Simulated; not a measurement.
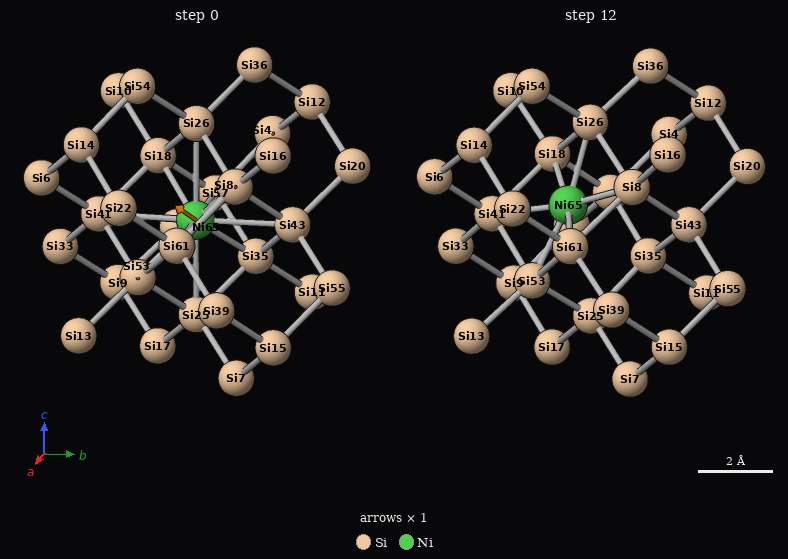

The structure of a defect cell of composition Si$_{64}$Ni (cell charge +1) before (left) and after (right) a relaxation, at one scale. The orange arrows give the displacements, at their true length.

A ball-and-stick model of the atoms within 5.0 Å of the atom that moves most (axes of the cell of the calculation (origin shifted)), seen slightly off an axis.

Method: DFT, PBEsol, PAW, plane waves. Settings: plane-wave cutoff 420 eV; k-point mesh 1 × 1 × 1; mesh shifted by (0.25, 0.25, 0.25); collinear spin; atoms relaxed in a fixed cell; force threshold 0.03 eV/Å; at most 80 steps.

Question: What changed between the two?

Answer: The Ni atom moves most: 0.87 Å along [1 −1 1]. By element the largest moves are Ni 0.87 Å, Si 0.09 Å. The cell stays as it was. Near-neighbour distances that change, for instance: Ni–Si 2.407 → 3.228 Å, Ni–Si 2.691 → 3.348 Å, Ni–Si 2.810 → 3.354 Å, Ni–Si 2.729 → 2.352 Å. Near contacts open, among them: Ni–Si (2.41 → 3.23 Å). Among the angles between lasting bonds that change: Si–Ni–Si 125.7° → 166.7°, Si–Ni–Si 127.1° → 166.9°, Si–Si–Ni 179.5° → 154.3°. The energy falls by 0.660 eV per cell of the calculation in 12 geometry steps. The largest force component goes from 0.85 to 0.029 eV/Å. Cost: 14 s on 1 × NVIDIA GB200 with 8 threads of Arm Neoverse-V2, peak memory 1.9 GiB.

Limits of the set-up: the cell is charged, on a uniform background, and energies carry no finite-size correction.
